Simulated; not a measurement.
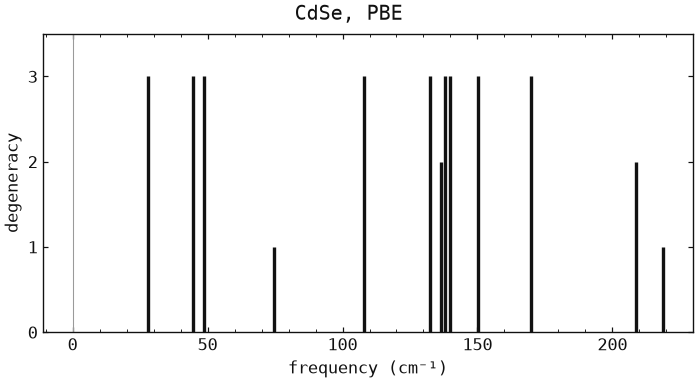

Computed with an electronic-structure code: harmonic phonon frequencies at the zone centre with atoms at rest in the given cell, without the long-range term of polar modes, the three translations left out, imaginary frequencies are negative; plane waves with PAW datasets, Γ-centred k mesh. Level: PBE, no spin polarisation.

```json
{"setting": "wave cutoff", "value": "420 eV"}
{"setting": "k mesh", "value": "4×4×4"}
{"setting": "occupations", "value": "fixed"}
{"setting": "pressure", "value": "0 GPa"}
{"setting": "phonon method", "value": "linear response"}
```

Structure:
```yaml
crystal:
  lattice:
    - [7.61659, 0.00000, 0.00000]
    - [0.00000, 7.61659, 0.00000]
    - [0.00000, 0.00000, 7.61659]
  atoms:
    - { symbol: Cd, position: [0.50000, 0.00000, 0.75000] }
    - { symbol: Cd, position: [0.75000, 0.50000, 0.00000] }
    - { symbol: Cd, position: [0.00000, 0.75000, 0.50000] }
    - { symbol: Cd, position: [0.50000, 0.00000, 0.25000] }
    - { symbol: Cd, position: [0.25000, 0.50000, 0.00000] }
    - { symbol: Cd, position: [0.00000, 0.25000, 0.50000] }
    - { symbol: Se, position: [0.00000, 0.50000, 0.75000] }
    - { symbol: Se, position: [0.75000, 0.00000, 0.50000] }
    - { symbol: Se, position: [0.50000, 0.75000, 0.00000] }
    - { symbol: Se, position: [0.00000, 0.50000, 0.25000] }
    - { symbol: Se, position: [0.25000, 0.00000, 0.50000] }
    - { symbol: Se, position: [0.50000, 0.25000, 0.00000] }
```

Figure. Zone-centre optical phonon frequencies (the three acoustic modes are left out) for CdSe, space group Pm-3n (No. 223) (cell built by us, not taken from a database).

No frequency is imaginary, so the structure is stable to these displacements (zone-boundary modes weren't tested here). The highest mode lies at 218.8 cm⁻¹ (without the field of polar modes). The optical modes lie at 27.8 (×3), 44.6 (×3), 48.5 (×3), 74.5, 107.9 (×3), 132.5 (×3), 136.4 (×2), 137.9 (×3), 140.0 (×3), 150.1 (×3), 169.9 (×3), 208.8 (×2), 218.8 cm⁻¹.

Caveats: response not fully shown to be converged on the k mesh.

Cost: the PBE phonon run behind this took 13 min of wall time on 4 threads of Arm Neoverse V2, with a peak memory of 5.7 GiB. The command was `dft run input.yaml --threads 4 --pin off --max-ram 8192MiB --backend cpu --events-out ev --progress --plain --runs-dir out`. The host was shared, so the time is rough. The program was a development build.
